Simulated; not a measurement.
Run report: RbHoS2, single-point calculation (part 1 of 2)

System: RbHoS2 (R-3m, 4 atoms in the cell).
Method: DFT LDA+U, spin-orbit coupling, plane waves, PAW, Ueff = 6 eV on Ho f.

The run did not end well. It belongs to a series of runs on one base structure; here: spin-orbit coupling, moments along [1, 1, 1]. Figures and captions count atoms from 1; the log counts them from 0 in places.

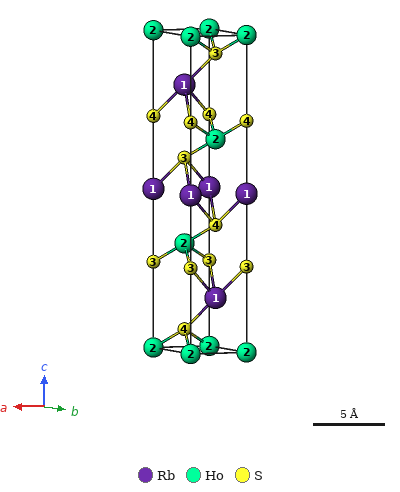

Fig. 1: The structure (ball-and-stick view of the cell 3 times as large as that of the calculation, set on its symmetry axes, seen at an oblique angle; atoms are numbered from 1 in the order of the input). An atom can appear more than once, as a periodic image.

**The input**
```yaml
crystal:
  lattice:
    - [2.0209628789, 1.1668034622, 7.5961103958]
    - [-2.0209628789, 1.1668034622, 7.5961103958]
    - [0.0, -2.3336069244, 7.5961103958]
  atoms:
    - { symbol: Rb, position: [0.5, 0.5, 0.5] }
    - { symbol: Ho, position: [0.0, 0.0, 0.0], spin: 4.37, spin_axis: [1.0, 1.0, 1.0] }
    - { symbol: S, position: [0.2702863851, 0.2702863851, 0.2702863851] }
    - { symbol: S, position: [0.7297136149, 0.7297136149, 0.7297136149] }
basis:
  ecutwfc: 420
  ecutrho_ratio: 4
kpoints:
  mp_grid: { grid: [6, 6, 6] }
hamiltonian:
  xc: lda
  hubbard: { sites: [{ species: Ho, l: f, u_eff: 6.0 }] }
scf:
  occupations: { method: gaussian, width: 0.05 }
  lower_state_search: "off"
  convergence: { dr2_threshold: 1.0e-09 }
output:
  forces: true
  stress: true
  eigenvalues: true
  populations: true
  hubbard: { sites: [{ species: Ho, l: f }] }
magnetization:
  noncollinear: true
  spin_orbit: true
checkpoint:
  read: start.run
  write: ck
  compress: false
  write_wavefunctions: false
  write_every: 100000
```

Hardware: 4 threads of Arm Neoverse V2, 24 GiB of memory available, shared host.

Launched with:
```bash
dft run input.yaml --threads 4 --pin off --max-ram 9216MiB --backend cpu --events-out ev --progress --plain --runs-dir out
```

**Output**
```
Warning: output.stress: scf.convergence.dr2_threshold = 1e-9 eV is looser than the 4e-10 eV advised for a printed stress (1e-10 eV for each atom of the cell: 4). What an SCF threshold leaves in a stress goes as its square root, and in the free energy as the threshold itself, and one threshold admits the most on a small cell: of the crystals measured, under no hybrid functional and no lock of the moments, on runs that ended without the residual-converged pass, on stresses that held no estimate of that error, the worst erred by over 100 MPa in a component at 1e-7 eV an atom and by under 5 at 1e-10. Set scf.convergence.dr2_threshold to 4e-10 eV or tighter. The threshold is an SCF's pass mark: one that does not reach it within its budget of iterations ends unconverged, or closes short of it on a stop that the run arms, and scf.convergence.dr2_threshold's page says what that costs each kind of run
Warning: checkpoint.read: spin treatment differs: saved collinear, current noncollinear; the saved charge density seeds this run and the saved magnetisation is carried along the axis that this deck's starting moments share; the saved density holds an absolute magnetisation of 4.0e0 μB; saved orbitals are not carried; the saved PAW projector densities are carried along that axis; the saved DFT+U occupations are carried along that axis
basis.fft_grid_basis auto: the FFT boxes are laid along the combinations [[1, 0, -1], [0, 1, -1], [0, 0, 1]] of the cell's own vectors, 4.042, 4.042 and 7.946 Å long. The dense box has 30×30×54 points. Along the cell's own vectors, as sized, it would have 54×54×54, 3.24 times as many. basis.fft_grid_basis: typed keeps the cell's own vectors: state it where this run's energies or levels are differenced outside the engine with another run's, or held beside a run that keeps those vectors.
Rb: projections on atomic orbitals take those of the free atom [Ar 3d10] 4s2 4p6 5s1, of charge +0.00 (hamiltonian.pseudopotentials.projection_atoms); the dataset's partial waves leave at most 8.4e-9 of an orbital's norm unspanned inside its sphere
Ho: projections on atomic orbitals take those of the free atom [Kr 4d10] 4f11 5s2 5p6 5d0 6s2, of charge +0.00 (hamiltonian.pseudopotentials.projection_atoms); the dataset's partial waves leave at most 4.4e-4 of an orbital's norm unspanned inside its sphere
S: projections on atomic orbitals take those of the free atom [Ne] 3s2 3p4, of charge +0.00 (hamiltonian.pseudopotentials.projection_atoms); the dataset's partial waves leave at most 1.5e-11 of an orbital's norm unspanned inside its sphere
Engine: dft, aarch64-unknown-linux-gnu
Pseudopotentials: kind: paw_fr
Pseudopotential: Rb, paw_fr, valence charge 9, recommended cutoff 420 eV (normal), Rb.paw#standard-fr
Pseudopotential: Ho, paw_fr, valence charge 21, recommended cutoff 420 eV (normal), Ho.paw#standard-fr
Pseudopotential: S, paw_fr, valence charge 6, recommended cutoff 420 eV (normal), S.paw#standard-fr
Functional definition: SPW92
  exchange = slater_x
  correlation = pw_c
Crystal: 4 atoms, lattice volume = 107.473 Å³
Basis set: ecut = 420 eV, 2089 PW (Γ), FFT grids on a1−a3, a2−a3, a3
Bands: 52, of which v1, the nominal top of the filled ones, is band 42 counted from 1 (41 counted from 0)
Symmetry: 2 space group operations
Magnetic group: BNS 2.4 (UNI 4), of the structure as read, at distance tolerance 4.8e-5 Å
k-points: 112 of 216
Projection manifold: j_resolved (fully-relativistic pseudo-atomic orbitals)
Non-local potential: Rb, projectors of the file, l = 0: 3, l = 1: 4, l = 2: 4
Non-local potential: Ho, projectors of the file, l = 0: 3, l = 1: 4, l = 2: 4, l = 3: 6
Non-local potential: S, projectors of the file, l = 0: 2, l = 1: 4, l = 2: 4
PAW form: soft (Blöchl's): semilocal exchange-correlation on the pseudo side does not see the compensation charge
PAW frozen core: Rb, regenerated for the run's functional, and the local potential with it (the file was generated under x = pbe(κ = 0.804, μ = 0.2195149727645171), c = pbe(β = 0.06672455060314922))
PAW frozen core: Ho, regenerated for the run's functional, and the local potential with it (the file was generated under x = pbe(κ = 0.804, μ = 0.2195149727645171), c = pbe(β = 0.06672455060314922))
PAW frozen core: S, regenerated for the run's functional, and the local potential with it (the file was generated under x = pbe(κ = 0.804, μ = 0.2195149727645171), c = pbe(β = 0.06672455060314922))
PAW one-centre angular grid: Rb, 110 points (default); XC on 64 Gauss nodes
PAW one-centre angular grid: Ho, 590 points (default); XC on 64 Gauss nodes
PAW one-centre angular grid: S, 110 points (default); XC on 64 Gauss nodes
Initial density: read from a saved state, or passed on in memory by an earlier SCF of this step, an earlier step, the calling program or the single point that the run made first
Starting moments: Σ|m| = 4.37 μB on 1 of 4 sites; this step starts from the density that it was given
Initial wavefunctions: pseudopotential atomic-orbital guess
Functional: x = slater, c = lda
iter 1 solved again at ethr=3.40e-6 eV; its pass at ethr=3.10e-3 eV (dr2=1.43e-3 eV) is discarded
```

The LDA+U single point with spin-orbit coupling behind this (4 atoms in its input) was stopped at its time limit after 5 min of wall time on 4 threads of Arm Neoverse V2. The machine was shared, so the time is rough. The program was a development build.
